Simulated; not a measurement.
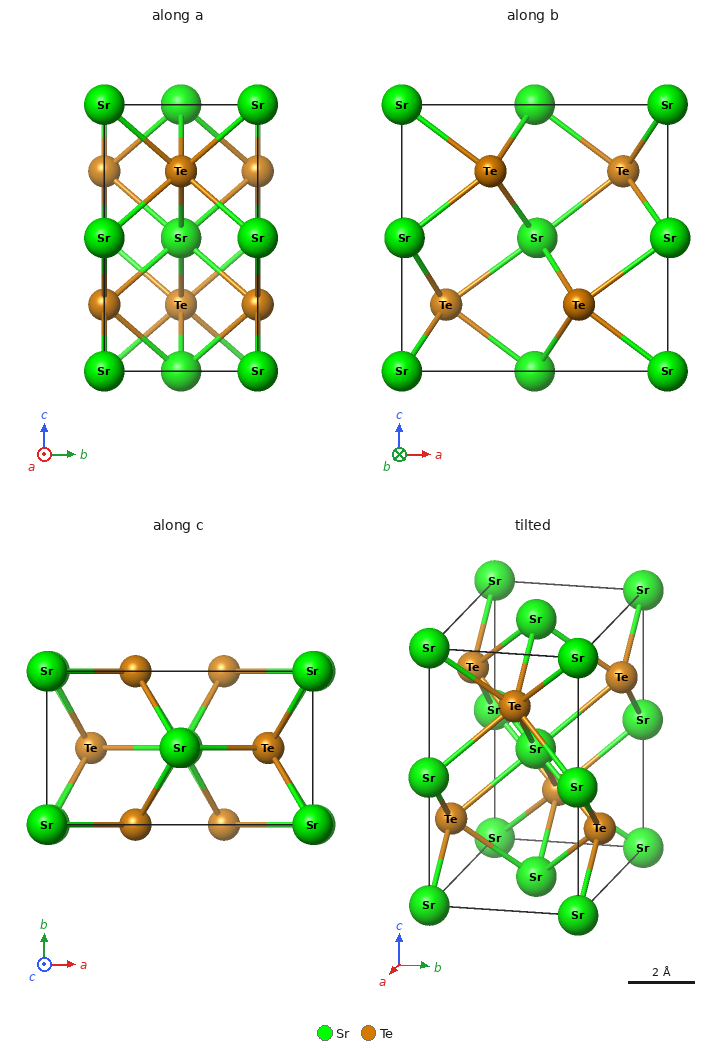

An orthographic ball-and-stick view of the structure, along the a axis, along the b axis, along the c axis and slightly off an axis. Thin lines show the conventional unit cell, with boundary atoms drawn in all their periodic places.

Lattice parameters: a = 8.0948 Å, b = 4.6735 Å, c = 8.1248 Å, α = 90.000°, β = 90.000°, γ = 90.000°.

> Give the atomic positions as a CIF with its space group and independent sites, with free fractional coordinates to two decimals.

```cif
data_structure
_symmetry_space_group_name_H-M 'C m'
_symmetry_Int_Tables_number 8
_cell_length_a 8.0948
_cell_length_b 4.6735
_cell_length_c 8.1248
_cell_angle_alpha 90.000
_cell_angle_beta 90.000
_cell_angle_gamma 90.000
_cell_volume 307.37
loop_
_atom_site_label
_atom_site_type_symbol
_atom_site_symmetry_multiplicity
_atom_site_Wyckoff_symbol
_atom_site_fract_x
_atom_site_fract_y
_atom_site_fract_z
_atom_site_occupancy
Sr1 Sr 2 a 0.51 0.50 0.50 1
Sr2 Sr 2 a 0.50 0.50 0.00 1
Te1 Te 2 a 0.8333 0.50 0.75 1
Te2 Te 2 a 0.6667 0.00 0.25 1
```

It goes back to a structure type filled with these elements by a generator (whether the compound takes this form wasn't checked). The cell was then strained or its atoms displaced on purpose. A calculation with the program used it as input.

Cost: the PBE single point behind this (4 atoms in its input) took 29 s on 2 threads of Arm Neoverse V2, with a peak memory of 0.64 GiB. Command: `dft run input.yaml --threads 2 --pin off --max-ram 2662MiB --backend cpu --events-out ev --progress --plain --runs-dir out`. The host was shared with other jobs. The program was a development build.
